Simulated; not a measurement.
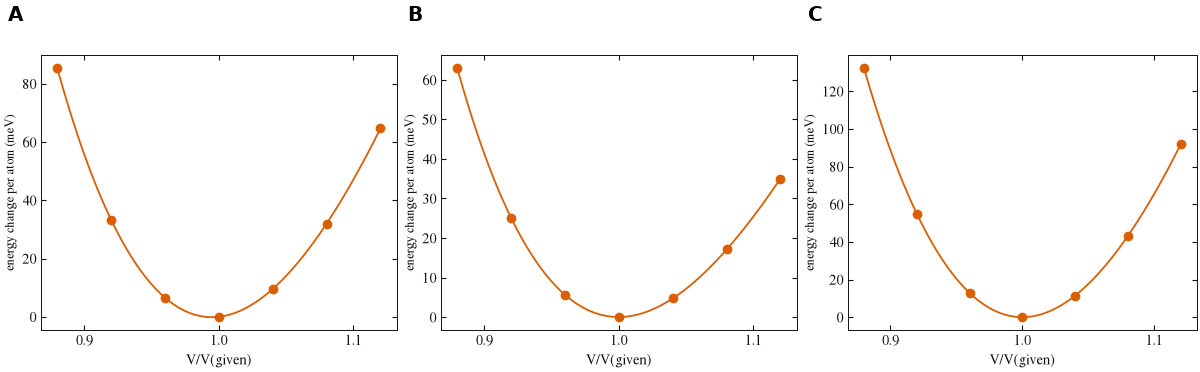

Each panel shows the energy change per atom against V/V(given) for one of these solids: As, Pm-3m (No. 221), 20.4 Å³/atom; C, P6_3/mmc (No. 194), 11.2 Å³/atom; Cd, P6_3/mmc (No. 194), 23.1 Å³/atom.

How it was computed, with an electronic-structure code: plane-wave DFT, scalar-relativistic PAW made under PBE with cores redone for the functional, no dispersion; the given relaxed cell is scaled uniformly, energy at zero smearing counts from the unscaled cell, pressure at the given Fermi-Dirac smearing is positive in compression. Level: PBE, no spin polarisation.

**Match the panels to the solids.**

A is As (energy change per atom from 0.00 meV to 85.41 meV, V0 20.34 Å³/atom, B0 80.4 GPa); B is Cd (energy change per atom from 0.00 meV to 62.97 meV, V0 23.1 Å³/atom, B0 44.5 GPa); C is C (energy change per atom from 0 meV to 132 meV, V0 11.23 Å³/atom, B0 216 GPa).

For C, limits of the calculation: bonds stretch with the cell, so the curve is stiffer than the relaxed crystal; no dispersion: the cell expands far past the measured one.

Timing: 21 timed runs behind this (PBE equation of state) took 1.5 to 13 s of wall time each (median 3.2 s), on one thread (processor not recorded). The program was a development build.
